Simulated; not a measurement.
## What a change does: single-point calculation on Rh2H

System: Rh2H (Fm-3m, 3 atoms in the cell).
Method of run A: Kohn-Sham DFT of a periodic cell, PBE, built-in PAW, no spin polarisation.

The structure was built on a prototype by a generator; it need not be a known phase. Text and figures count atoms from 1; the logs count them from 0 in places.

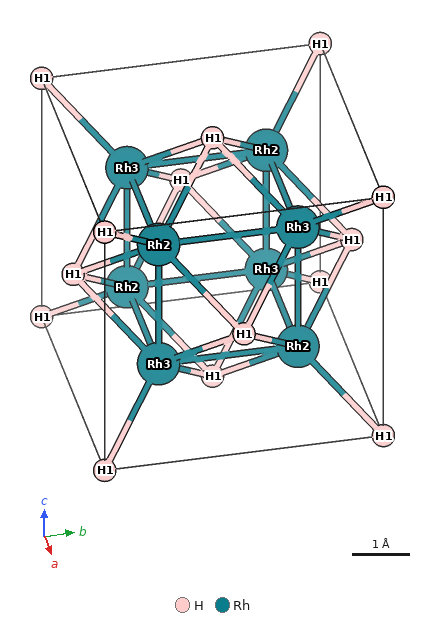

Fig. 1: The structure as given in the input (ball-and-stick view of the cell 4 times as large as that of the calculation, set on its symmetry axes, seen at an oblique angle; atoms are numbered from 1 in the order of the input). An atom can appear more than once, as a periodic image. Near neighbours in the periodic cell (some may lie outside the picture): H has 8 Rh at 2.19 Å; Rh has 4 H at 2.19 Å and 6 Rh at 2.52 Å.

## The input, run A
```yaml
crystal:
  lattice:
    - [0.0, 2.5237958546, 2.5237958546]
    - [2.5237958546, 0.0, 2.5237958546]
    - [2.5237958546, 2.5237958546, 0.0]
  atoms:
    - { symbol: H, position: [0.0, 0.0, 0.0] }
    - { symbol: Rh, position: [0.25, 0.25, 0.25] }
    - { symbol: Rh, position: [0.75, 0.75, 0.75] }
hamiltonian:
  xc: pbe
  pseudopotentials: { kind: paw }
kpoints:
  mp_grid: { grid: [9, 9, 9] }
scf:
  occupations: { method: fermi_dirac, width: 0.05 }
output:
  forces: true
  stress: true
  eigenvalues: true
  write_density: true
  write_potential: true
  elf: true
  volumetric_format: npy
```

Launched with:
```bash
dft run input.yaml --threads 2 --pin off --max-ram 5120MiB --backend cpu --events-out ev --progress --plain --runs-dir out
```

Hardware: 2 threads of AMD EPYC (Zen 3), 192 GiB of memory available, shared host.

## Output, shortened to warnings, some set-up lines, iterations and results (run A)
```
Basis set: ecut = 420 eV, 609 PW (Γ), exchange–correlation on 48×48×48 points (8 copies of the dense FFT grid, shifted against one another)
Symmetry: 48 space group operations
k-points: 35 of 729
Initial density: superposition of atomic densities (neutral atoms: chi_scale 0, normalization atom), corrected by the library's trained network
[...]
SCF iter   1: F=—  HF=-12819.764724 eV  |F-HF|=—  |Δ(HF+E_count)|=         —  Δρ=3.17e-3  dr2=2.78e-3  ethr=1.77e-3  ⟨swp⟩=5.5  Hψ=3095  notcnv=0
SCF iter   2: F=—  HF=-12819.766621 eV  |F-HF|=—  |Δ(HF+E_count)|=   1.90e-3  Δρ=2.02e-3  dr2=1.26e-3  ethr=7.95e-6  ⟨swp⟩=1.9  Hψ=1316  notcnv=0
SCF iter   3: F=—  HF=-12819.766528 eV  |F-HF|=—  |Δ(HF+E_count)|=   9.33e-5  Δρ=3.27e-4  dr2=2.48e-5  ethr=3.59e-6  ⟨swp⟩=2.0  Hψ=1001  notcnv=0
SCF iter   4: F=—  HF=-12819.766530 eV  |F-HF|=—  |Δ(HF+E_count)|=   1.82e-6  Δρ=8.90e-5  dr2=1.17e-6  ethr=7.09e-8  ⟨swp⟩=2.1  Hψ=1206  notcnv=0
SCF iter   5: F=—  HF=-12819.766530 eV  |F-HF|=—  |Δ(HF+E_count)|=   6.15e-7  Δρ=3.05e-5  dr2=1.53e-7  ethr=3.34e-9  ⟨swp⟩=2.8  Hψ=1373  notcnv=0
SCF iter   6: F=-12819.766530 eV  HF=-12819.766530 eV  |F-HF|=1.89e-9  |Δ(HF+E_count)|=   6.23e-8  Δρ=5.37e-6  dr2=1.04e-8  ethr=2.86e-10  ⟨swp⟩=8.0  Hψ=4699  notcnv=0
SCF 1 converged in 6 iterations: F = -12819.766530 eV  dr2 = 1.04e-8
SCF converged after 6 iterations
Free energy (F): -12819.766530 eV
Harris-Foulkes:  -12819.766530 eV  (|F-HF|=1.89e-9)
Internal energy: -12819.734306 eV  (E = F + TS)
E sigma→0 (E₀):  -12819.750418 eV
Entropy (-TS):   -0.032225 eV (-10.742 meV/atom)
Fermi energy:    19.276393 eV
--- Per-component energies (eV) ---
  E_band       = -254.929454
  E_kinetic    = 1164.532707
  E_local      = -3596.330547  (includes V_loc(G=0)·N_el)
  E_nonlocal   = 716.500295
  E_hartree    = 1288.025527
  E_xc         = -452.608183
  E_vxc        = -568.588666  (∫ρ·V_xc dr)
  E_paw        = -7177.100083  (= ΣΔE_a)
  E_vpaw       = -547.097808  (= ΣTr[D̂ρ^β])
  E_aug_tail   = 0.000722  (compensation charges beyond the density's cutoff)
  E_ewald      = -4762.754744
  E_smearing   = -0.032225  (= −TS)
  E_closure    = 0.000000  (closes the sum)
  Σ components = -12819.766530   (vs F -12819.766530, Δ=0.00e0)
--- Forces (eV/Å), atoms counted from 1 ---
  atom   1  H     -0.00000000     0.00000000    -0.00000000
  atom   2  Rh     0.00000000    -0.00000000     0.00000000
  atom   3  Rh    -0.00000000    -0.00000000    -0.00000000
  max |Σ_I F_I| component: 4.16e-18 eV/Å
--- Stress (GPa, compression-positive) ---
       13.963324       0.000000       0.000000
       -0.000000      13.963324       0.000000
        0.000000       0.000000      13.963324
  P = ⅓ Tr σ = 13.9633 GPa (139.633 kbar)
```

For run B the input was changed thus:
```diff
-    - [0.0, 2.5237958546, 2.5237958546]
-    - [2.5237958546, 0.0, 2.5237958546]
-    - [2.5237958546, 2.5237958546, 0.0]
+    - [0.0, 2.5590982709, 2.5590982709]
+    - [2.5590982709, 0.0, 2.5590982709]
+    - [2.5590982709, 2.5590982709, 0.0]
```

Predict how the results change.

With the same functional and potentials, run B lies 25.3 meV per atom lower. The pressure goes from 13.96 to 4.21 GPa. The volume per atom goes from 10.72 to 11.17 Å³. The cell is scaled evenly with the atoms at fixed fractional positions, so −ΔP/Δ ln V estimates the bulk modulus midway between the two volumes: about 230 GPa. The number of SCF iterations is the same. The plane waves at Γ go from 609 to 645.

## Output, shortened to warnings, some set-up lines, iterations and results (run B)
```
Basis set: ecut = 420 eV, 645 PW (Γ), exchange–correlation on 50×50×50 points (8 copies of the dense FFT grid, shifted against one another)
Symmetry: 48 space group operations
k-points: 35 of 729
Initial density: superposition of atomic densities (neutral atoms: chi_scale 0, normalization atom), corrected by the library's trained network
[...]
SCF iter   1: F=—  HF=-12819.840598 eV  |F-HF|=—  |Δ(HF+E_count)|=         —  Δρ=3.80e-3  dr2=3.55e-3  ethr=1.77e-3  ⟨swp⟩=5.5  Hψ=3041  notcnv=0
SCF iter   2: F=—  HF=-12819.842676 eV  |F-HF|=—  |Δ(HF+E_count)|=   2.08e-3  Δρ=2.29e-3  dr2=1.53e-3  ethr=1.01e-5  ⟨swp⟩=1.9  Hψ=1348  notcnv=0
SCF iter   3: F=—  HF=-12819.842508 eV  |F-HF|=—  |Δ(HF+E_count)|=   1.69e-4  Δρ=3.33e-4  dr2=3.06e-5  ethr=4.38e-6  ⟨swp⟩=2.1  Hψ=976  notcnv=0
SCF iter   4: F=—  HF=-12819.842505 eV  |F-HF|=—  |Δ(HF+E_count)|=   2.45e-6  Δρ=1.47e-4  dr2=2.98e-6  ethr=8.74e-8  ⟨swp⟩=2.2  Hψ=1132  notcnv=0
SCF iter   5: F=—  HF=-12819.842507 eV  |F-HF|=—  |Δ(HF+E_count)|=   2.01e-6  Δρ=2.58e-5  dr2=1.76e-7  ethr=8.50e-9  ⟨swp⟩=2.0  Hψ=1063  notcnv=0
SCF iter   6: F=-12819.842507 eV  HF=-12819.842507 eV  |F-HF|=9.02e-9  |Δ(HF+E_count)|=   1.06e-8  Δρ=7.49e-6  dr2=2.20e-8  ethr=2.86e-10  ⟨swp⟩=7.9  Hψ=4629  notcnv=0
SCF 1 converged in 6 iterations: F = -12819.842507 eV  dr2 = 2.20e-8
SCF converged after 6 iterations
Free energy (F): -12819.842507 eV
Harris-Foulkes:  -12819.842507 eV  (|F-HF|=9.02e-9)
Internal energy: -12819.808911 eV  (E = F + TS)
E sigma→0 (E₀):  -12819.825709 eV
Entropy (-TS):   -0.033596 eV (-11.199 meV/atom)
Fermi energy:    18.241655 eV
--- Per-component energies (eV) ---
  E_band       = -286.242482
  E_kinetic    = 1161.625799
  E_local      = -3694.217998  (includes V_loc(G=0)·N_el)
  E_nonlocal   = 716.207603
  E_hartree    = 1322.003520
  E_xc         = -451.493555
  E_vxc        = -567.059829  (∫ρ·V_xc dr)
  E_paw        = -7176.881904  (= ΣΔE_a)
  E_vpaw       = -546.812974  (= ΣTr[D̂ρ^β])
  E_aug_tail   = 0.000807  (compensation charges beyond the density's cutoff)
  E_ewald      = -4697.053183
  E_smearing   = -0.033596  (= −TS)
  E_closure    = -0.000000  (closes the sum)
  Σ components = -12819.842507   (vs F -12819.842507, Δ=0.00e0)
--- Forces (eV/Å), atoms counted from 1 ---
  atom   1  H     -0.00000000     0.00000000     0.00000000
  atom   2  Rh     0.00000000     0.00000000     0.00000000
  atom   3  Rh     0.00000000    -0.00000000     0.00000000
  max |Σ_I F_I| component: 5.78e-18 eV/Å
--- Stress (GPa, compression-positive) ---
        4.207212      -0.000000       0.000000
        0.000000       4.207212      -0.000000
       -0.000000       0.000000       4.207212
  P = ⅓ Tr σ = 4.2072 GPa (42.072 kbar)
```

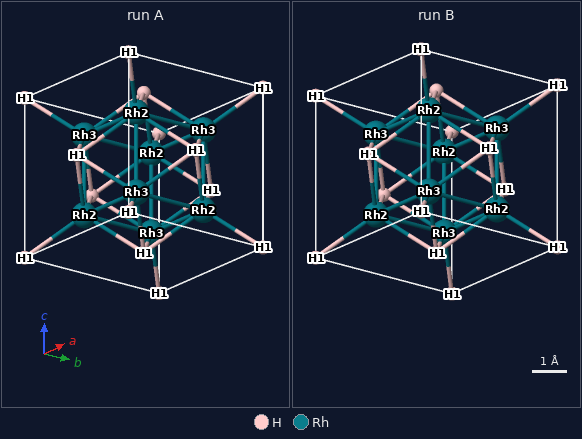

Fig. 2: The two input geometries at one scale (ball-and-stick view of the cell 4 times as large as that of the calculation, set on its symmetry axes, seen at an oblique angle). The atoms keep their places relative to the cell (all moves are under 0.005 Å). Cell: a = b = c 5.048 → 5.118 Å (+1.4 %). Volume +4.3 %. Among the contacts that change: Rh2–Rh3 2.524 → 2.559 Å, H1–Rh2 2.186 → 2.216 Å.

## The two runs side by side

| quantity | run A | run B |
| --- | --- | --- |
| outcome | converged | converged |
| free energy per atom (eV) | −4273.2555 | −4273.2808 |
| energy per atom, smearing taken to zero (eV) | −4273.2501 | −4273.2752 |
| gap on the mesh (eV) | 0.00 | 0.00 |
| pressure (GPa) | 13.96 | 4.21 |
| volume per atom (Å³) | 10.72 | 11.17 |
| largest force (eV/Å) | 0.000 | 0.000 |
| SCF iterations | 6 | 6 |
| irreducible k-points | 35 | 35 |
| plane waves at Γ | 609 | 645 |
| wall time (shared host) | 0.94 s | 0.94 s |

For run A: The cell is under a pressure of 14.0 GPa at this level, so it is not at its volume of zero pressure.
